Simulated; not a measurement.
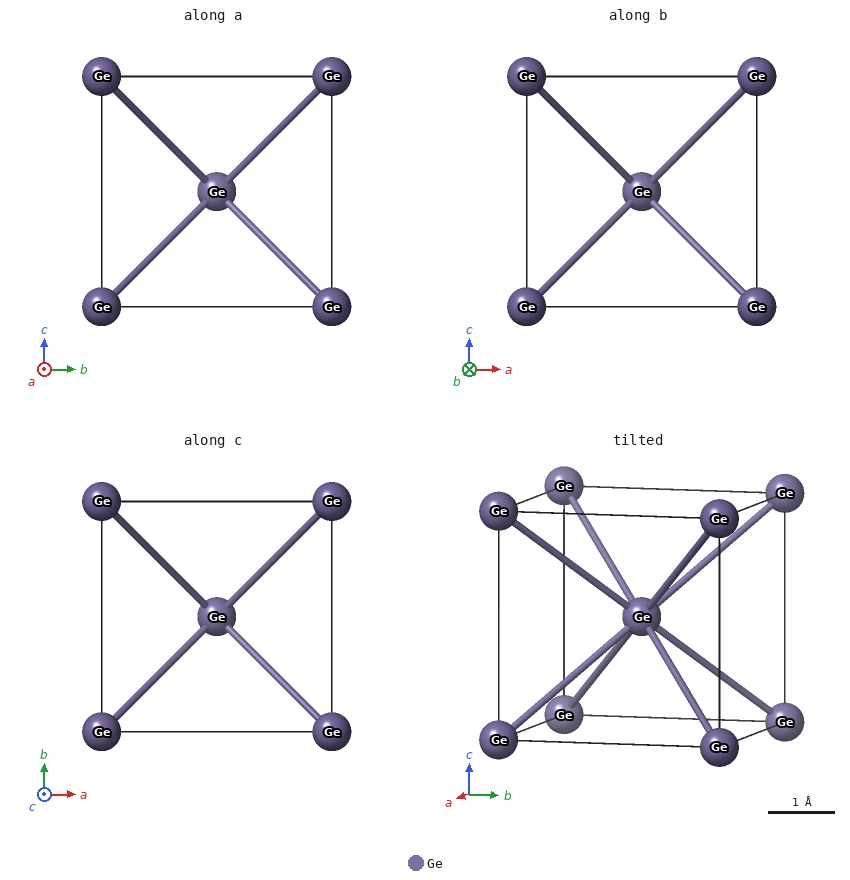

Ball-and-stick representation of a periodic structure, projected along the a axis, along the b axis, along the c axis and slightly off an axis. One conventional unit cell is outlined, and atoms on its boundary appear in each equivalent place.

Lattice parameters: a = 3.542 Å, b = 3.542 Å, c = 3.542 Å, α = 90.00°, β = 90.00°, γ = 90.00°. Put a along x and b in the xy plane.

**Write down what is shown as a POSCAR file.**

```
Ge
1.0
     3.542    0.000    0.000
     0.000    3.542    0.000
     0.000    0.000    3.542
Ge
2
Direct
  0.0000 0.0000 0.0000
  0.5000 0.5000 0.5000
```

Provenance: a structure type filled with this element by a generator (whether the element takes this form wasn't checked). Earlier steps of the study may have refined or changed the cell and positions. An electronic-structure calculation with the program was run on it.

At this level of theory the cell isn't at rest (stretched, at -5 GPa), so its distances can differ from those at equilibrium, the more so the softer the solid.

Cost: the RPBE equation of state behind this took 1.1 s (wall time) on 2 threads of Arm Neoverse V2. The host was shared, and the program was a development build.
